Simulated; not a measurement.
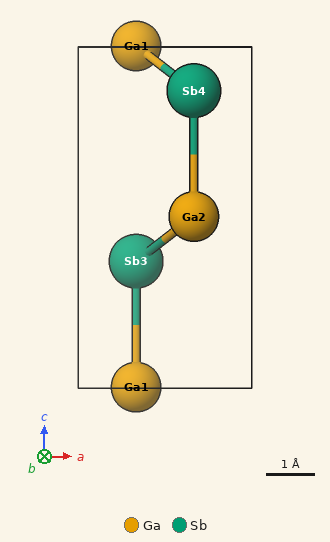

**Figure 1.** The structure (ball-and-stick view of the cell of the calculation, along the b axis; atoms are numbered from 1 in the order of the input). Near neighbours in the crystal (not all of them lie inside the picture): Ga has 4 Sb at 2.61 to 2.65 Å; Sb has 4 Ga at 2.61 to 2.65 Å.

# GaSb: one change and its effect

System: GaSb (P6₃mc, 4 atoms in the cell).
Method of run A: DFT, r2SCAN, plane waves, PAW, no spin polarisation.

The structure was built on a prototype by a generator. The geometry comes from this level: r2SCAN (a point of a series of strains). Text and figures count atoms from 1; the logs count them from 0 in places.

## Input, run A
```yaml
crystal:
  lattice:
    - [4.2155478448, 0.0, 0.0]
    - [-2.1077739224, 3.6507715245, 0.0]
    - [0.0, 0.0, 7.1859386799]
  atoms:
    - { symbol: Ga, position: [0.3333333333, 0.6666666667, 0.00294873] }
    - { symbol: Ga, position: [0.6666666667, 0.3333333333, 0.50294873] }
    - { symbol: Sb, position: [0.3333333333, 0.6666666667, 0.37205127] }
    - { symbol: Sb, position: [0.6666666667, 0.3333333333, 0.87205127] }
kpoints:
  mp_grid: { grid: [12, 12, 4] }
  band_path:
    path:
      - [0.0, 0.0, 0.0]
      - [0.5, 0.0, 0.0]
      - [0.3333333333, 0.3333333333, 0.0]
      - [0.0, 0.0, 0.5]
      - [0.5, 0.0, 0.5]
      - [0.3333333333, 0.3333333333, 0.5]
    npoints: 1
hamiltonian:
  xc: r2scan
scf:
  occupations: { method: fermi_dirac, width: 0.02 }
  n_extra_bands: 5
output:
  forces: true
  stress: true
  eigenvalues: true
```

Command:
```bash
dft run input.yaml --threads 4 --pin off --max-ram 4608MiB --backend cpu --events-out ev --progress --plain --runs-dir out
```

Hardware: 4 threads of Intel Xeon @ 2.50GHz (Skylake/Cascade Lake), 189 GiB of memory available, shared host.

## Output, shortened to warnings, some set-up lines, iterations and results (run A)
```
Basis set: ecut = 500 eV, 2841 PW (Γ), exchange–correlation on 128×128×216 points (64 copies of the dense FFT grid, shifted against one another)
Symmetry: 12 space group operations
k-points: 57 of 576 (time reversal used)
Initial density: superposition of atomic densities (neutral atoms: chi_scale 0, normalization atom), corrected by the library's trained network
[...]
SCF iter   1: F=—  HF=-20579.603854 eV  |F-HF|=—  |Δ(HF+E_count)|=         —  Δρ=7.87e-3  dr2=2.87e-2  dr2_τ=7.51e-3  ethr=1.77e-3  ⟨swp⟩=7.4  Hψ=8139  notcnv=0
SCF iter   2: F=—  HF=-20579.622859 eV  |F-HF|=—  |Δ(HF+E_count)|=   1.90e-2  Δρ=2.21e-3  dr2=2.25e-3  dr2_τ=8.21e-5  ethr=5.13e-5  ⟨swp⟩=3.0  Hψ=3751  notcnv=0  defer=53
SCF iter   3: F=—  HF=-20579.622376 eV  |F-HF|=—  |Δ(HF+E_count)|=   4.82e-4  Δρ=1.79e-3  dr2=1.30e-3  dr2_τ=1.65e-5  ethr=4.01e-6  ⟨swp⟩=2.0  Hψ=3039  notcnv=0  defer=53
SCF iter   4: F=—  HF=-20579.622534 eV  |F-HF|=—  |Δ(HF+E_count)|=   1.58e-4  Δρ=4.81e-4  dr2=1.06e-4  dr2_τ=2.27e-6  ethr=2.32e-6  ⟨swp⟩=1.8  Hψ=1897  notcnv=0  defer=53
SCF iter   5: F=—  HF=-20579.622558 eV  |F-HF|=—  |Δ(HF+E_count)|=   2.44e-5  Δρ=7.39e-5  dr2=4.58e-6  dr2_τ=4.45e-8  ethr=1.89e-7  ⟨swp⟩=2.0  Hψ=2261  notcnv=0  defer=53
SCF iter   6: F=—  HF=-20579.622563 eV  |F-HF|=—  |Δ(HF+E_count)|=   4.77e-6  Δρ=1.31e-5  dr2=2.63e-7  dr2_τ=2.29e-9  ethr=8.18e-9  ⟨swp⟩=3.0  Hψ=2852  notcnv=0  defer=53
SCF iter   7: F=-20579.622563 eV  HF=-20579.622563 eV  |F-HF|=2.55e-9  |Δ(HF+E_count)|=   2.09e-7  Δρ=2.87e-6  dr2=8.71e-9  dr2_τ=2.27e-10  ethr=1.79e-10  ⟨swp⟩=9.8  Hψ=8317  …
SCF 1 converged in 7 iterations: F = -20579.622563 eV  dr2 = 8.71e-9
NSCF: frozen V_eff on 6 k-points
SCF converged after 7 iterations
Free energy (F): -20579.622563 eV
Harris-Foulkes:  -20579.622563 eV  (|F-HF|=2.55e-9)
Internal energy: -20579.622563 eV  (E = F + TS)
E sigma→0 (E₀):  -20579.622563 eV
Fermi energy:    8.452753 eV
--- Per-component energies (eV) ---
  E_band       = -537.767530
  E_kinetic    = 645.027367
  E_local      = -7749.439678  (includes V_loc(G=0)·N_el)
  E_nonlocal   = 1580.721605
  E_hartree    = 3578.451490
  E_xc         = -379.613388
  E_vxc        = -324.841016  (∫ρ·V_xc dr)
  E_paw        = -13213.032218  (= ΣΔE_a)
  E_vpaw       = -1866.298003  (= ΣTr[D̂ρ^β])
  E_aug_tail   = -0.000082  (compensation charges beyond the density's cutoff)
  E_vtau       = 20.155973  (kinetic-family band-sum trace: ∫τ·v_τ [+ j·A + Jᵃ·Aᵃ] dr)
  E_ewald      = -5041.443593
  E_core_change = -0.294066  (= ΣΔE_core)
  E_smearing   = -0.000000  (= −TS)
  E_closure    = 0.000000  (closes the sum)
  Σ components = -20579.622563   (vs F -20579.622563, Δ=0.00e0)
--- Forces (eV/Å), atoms counted from 1 ---
  atom   1  Ga     0.00000000    -0.00000000     0.00267001
  atom   2  Ga     0.00000000     0.00000000     0.00267001
  atom   3  Sb     0.00000000    -0.00000000    -0.00267828
  atom   4  Sb    -0.00000000     0.00000000    -0.00267828
  max |Σ_I F_I| component: 1.65e-5 eV/Å
--- Stress (GPa, compression-positive) ---
        3.544917      -0.000000      -0.000000
       -0.000000       3.544917       0.000000
       -0.000000       0.000000       0.110394
  P = ⅓ Tr σ = 2.4001 GPa (24.001 kbar)
```

Run B used a changed input.

## The two runs side by side

```tsv
quantity	run A	run B
outcome	converged	converged
free energy per atom (eV)	−5144.9056	−5133.8724
gap on the mesh (eV)	0.51	0.10
pressure (GPa)	2.40	4.32
largest force (eV/Å)	0.003	0.030
SCF iterations	7	7
irreducible k-points	57	57
plane waves at Γ	2841	2095
wall time (shared host)	22 s	12 s
```

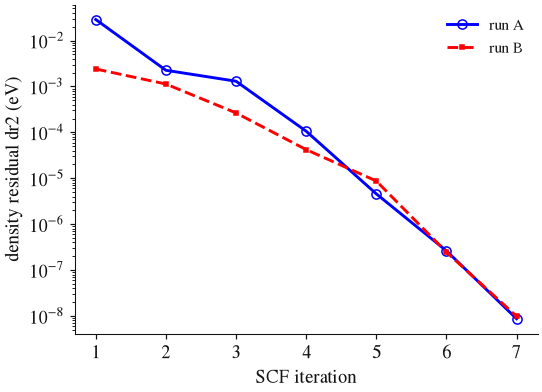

**Figure 2.** Convergence of the two runs: density residual dr2 against the SCF iteration. Run A takes 7 iterations in all, and run B takes 7.

Which change of the input explains these differences?

The change (lines with − go, lines with + come):
```diff
-  xc: r2scan
+  xc: pbe
```

The total energies belong to different methods, so their difference says nothing on which is more stable or more accurate. The gap on the mesh goes from 0.51 to 0.10 eV. The pressure goes from 2.40 to 4.32 GPa. The largest force goes from 0.003 to 0.030 eV/Å. The functional changes from r2SCAN to PBE. The number of SCF iterations is the same. The default cutoff goes from 500 to 420 eV with the change. The plane waves at Γ go from 2841 to 2095. On the same kind of shared host run B took about 0.54 times as long.

## Output, shortened to warnings, some set-up lines, iterations and results (run B)
```
Basis set: ecut = 420 eV, 2095 PW (Γ), exchange–correlation on 60×60×100 points (8 copies of the dense FFT grid, shifted against one another)
Symmetry: 12 space group operations
k-points: 57 of 576 (time reversal used)
Initial density: superposition of atomic densities (neutral atoms: chi_scale 0, normalization atom), corrected by the library's trained network
[...]
SCF iter   1: F=—  HF=-20535.492306 eV  |F-HF|=—  |Δ(HF+E_count)|=         —  Δρ=1.36e-3  dr2=2.40e-3  ethr=1.77e-3  ⟨swp⟩=7.0  Hψ=7954  notcnv=0
SCF iter   2: F=—  HF=-20535.489273 eV  |F-HF|=—  |Δ(HF+E_count)|=   3.03e-3  Δρ=8.43e-4  dr2=1.13e-3  ethr=4.29e-6  ⟨swp⟩=2.0  Hψ=4116  notcnv=0  defer=20
SCF iter   3: F=—  HF=-20535.489264 eV  |F-HF|=—  |Δ(HF+E_count)|=   9.52e-6  Δρ=3.94e-4  dr2=2.65e-4  ethr=2.01e-6  ⟨swp⟩=2.0  Hψ=2857  notcnv=0  defer=21
SCF iter   4: F=—  HF=-20535.489426 eV  |F-HF|=—  |Δ(HF+E_count)|=   1.62e-4  Δρ=2.00e-4  dr2=4.21e-5  ethr=4.74e-7  ⟨swp⟩=2.1  Hψ=3092  notcnv=0  defer=21
SCF iter   5: F=—  HF=-20535.489417 eV  |F-HF|=—  |Δ(HF+E_count)|=   8.38e-6  Δρ=9.81e-5  dr2=8.73e-6  ethr=7.52e-8  ⟨swp⟩=2.0  Hψ=3426  notcnv=0  defer=21
SCF iter   6: F=—  HF=-20535.489425 eV  |F-HF|=—  |Δ(HF+E_count)|=   7.33e-6  Δρ=1.42e-5  dr2=2.46e-7  ethr=1.56e-8  ⟨swp⟩=2.0  Hψ=3308  notcnv=0  defer=21
SCF iter   7: F=-20535.489425 eV  HF=-20535.489425 eV  |F-HF|=4.71e-9  |Δ(HF+E_count)|=   4.74e-7  Δρ=2.95e-6  dr2=9.86e-9  ethr=1.79e-10  ⟨swp⟩=8.8  Hψ=8327  notcnv=0
SCF 1 converged in 7 iterations: F = -20535.489425 eV  dr2 = 9.86e-9
NSCF: frozen V_eff on 6 k-points
SCF converged after 7 iterations
Free energy (F): -20535.489425 eV
Harris-Foulkes:  -20535.489425 eV  (|F-HF|=4.71e-9)
Internal energy: -20535.489368 eV  (E = F + TS)
E sigma→0 (E₀):  -20535.489397 eV
Entropy (-TS):   -0.000057 eV (-0.014 meV/atom)
Fermi energy:    8.423763 eV
--- Per-component energies (eV) ---
  E_band       = -500.608302
  E_kinetic    = 648.105433
  E_local      = -7742.732812  (includes V_loc(G=0)·N_el)
  E_nonlocal   = 1574.657366
  E_hartree    = 3571.288491
  E_xc         = -415.699960
  E_vxc        = -309.389352  (∫ρ·V_xc dr)
  E_paw        = -13129.664068  (= ΣΔE_a)
  E_vpaw       = -1813.821203  (= ΣTr[D̂ρ^β])
  E_aug_tail   = -0.000225  (compensation charges beyond the density's cutoff)
  E_ewald      = -5041.443593
  E_smearing   = -0.000057  (= −TS)
  E_closure    = -0.000000  (closes the sum)
  Σ components = -20535.489425   (vs F -20535.489425, Δ=0.00e0)
--- Forces (eV/Å), atoms counted from 1 ---
  atom   1  Ga     0.00000000    -0.00000000     0.03024121
  atom   2  Ga     0.00000000     0.00000000     0.03024121
  atom   3  Sb     0.00000000    -0.00000000    -0.03023823
  atom   4  Sb     0.00000000     0.00000000    -0.03023823
  max |Σ_I F_I| component: 5.97e-6 eV/Å
--- Stress (GPa, compression-positive) ---
        5.393397      -0.000000      -0.000000
       -0.000000       5.393397       0.000000
       -0.000000       0.000000       2.176689
  P = ⅓ Tr σ = 4.3212 GPa (43.212 kbar)
```
